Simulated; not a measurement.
## Electronic structure of TiAs in real space

Input file:

```
crystal:
  lattice:
    - [3.1991929888, 0.0, 0.0]
    - [0.0, 3.1991929888, 0.0]
    - [0.0, 0.0, 3.1991929888]
  atoms:
    - { symbol: Ti, position: [0.5, 0.5, 0.5] }
    - { symbol: As, position: [0.0, 0.0, 0.0] }
basis:
  ecutwfc: 420
kpoints:
  mp_grid: { grid: [18, 18, 18] }
hamiltonian:
  xc: pbe
scf:
  occupations: { method: gaussian, width: 0.1 }
output:
  forces: true
  stress: true
  eigenvalues: true
  write_density: true
  write_potential: true
  elf: true
  volumetric_format: npy
relax:
  adjacent_minimum: "off"
  f_tol: 0.01
  max_steps: 80
  cell: { stress_tol: 0.05 }
```

Launched as:

```sh
dft run input.yaml --threads 1 --pin off --max-ram 2048MiB --backend cpu --events-out ev --progress --plain --runs-dir out
```

Below, planes, directions and counts refer to the conventional cell (a = 3.19 Å, b = 3.19 Å, c = 3.19 Å, α = 90.00°, β = 90.00°, γ = 90.00°).

The fields are those of the relaxed geometry.

Space group Pm-3m; a structure generated by program, which may or may not match a known phase; computed without spin polarisation.

All numbers below come from DFT PBE, scalar-relativistic, plane waves, PAW.

The density is the valence pseudo-density of a PAW calculation; it isn't the true density close to the nuclei.

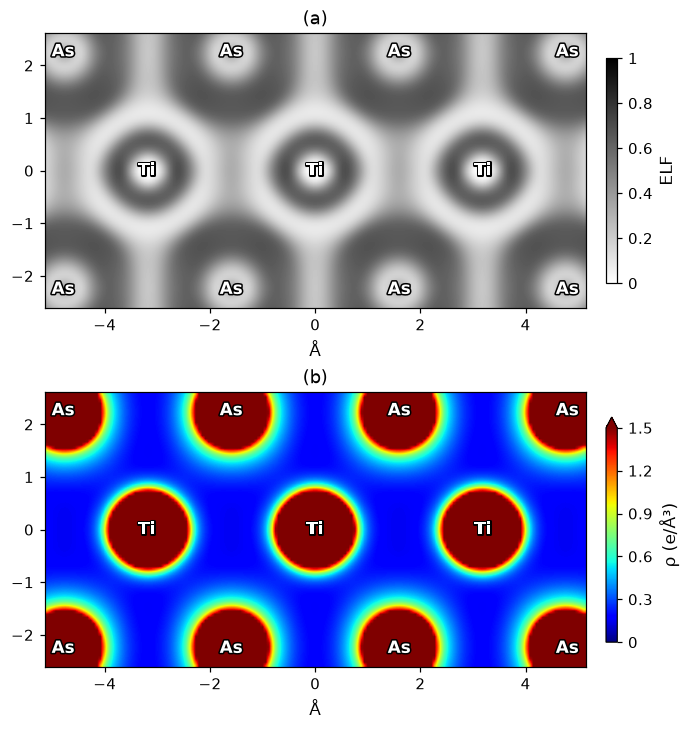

Figure 1. (a) ELF; (b) valence electron density on the (011̄) plane of the conventional cell.

### Interpret the plot.

The plane passes through Ti and As nuclei. Ti–As (2.77 Å): the density is about 0.26 e/Å³ at the midpoint; the ELF is about 0.40 at the midpoint. Between the atoms the lowest density in this plane is 0.15 e/Å³. The features right at Ti lie inside the PAW spheres, where the map follows smoothed inner orbitals and isn't to be read closely.

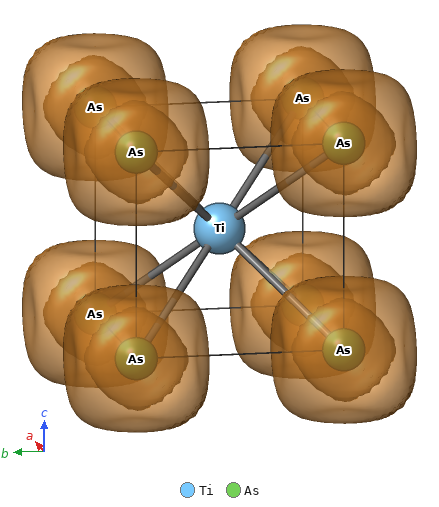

Figure 2. Isosurface of the ELF at 0.6 (orange), seen at an oblique angle. Core shells and regions of very low density are left out. Sticks mark near contacts.

### Describe the localisation domains.

The surface consists of one region wrapped around As (its valence shell), counted in one cell of 2 atoms. Regions shared between cells count once.

### Does the calculation give a band gap?

It has no gap at the Fermi level at this level of theory.

Cost: the PBE cell relaxation behind this (2 atoms in its input) took 16 s of wall time on one thread of Intel Xeon 6975P-C (Granite Rapids), with a peak memory of 0.51 GiB. The host was shared, so the time is rough. The program was a development build.
